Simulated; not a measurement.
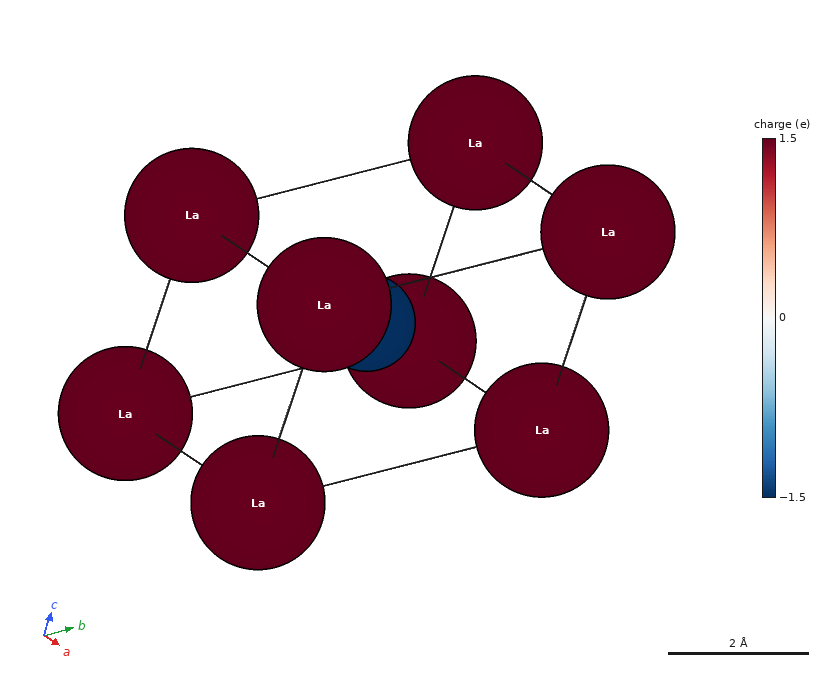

Drawn in the spheres-only manner and seen slightly off an axis. The wireframe shows the simulation cell. The atoms of this LaAs cell are coloured by their Bader charge.

Method used: DFT, PAW plane waves, PBEsol. It ran with a 420 eV plane-wave basis, Brillouin-zone sampling on a 10×10×10 mesh, Fermi-Dirac smearing of 0.1 eV, no spin polarisation.

Summarise the charge transfer.

Answer. Most positive: La; most negative: As. Charges: about La +1.5 e; As -1.5 e.

The geometry is that of a generated cell, made by putting these elements into a known structure type (the compound may or may not exist in this form), without relaxation. A calculation with the program used it as input.

Time and hardware: the run behind this (2 atoms in its input) took 14 s of wall time on one thread (processor not recorded). The program was a development build.
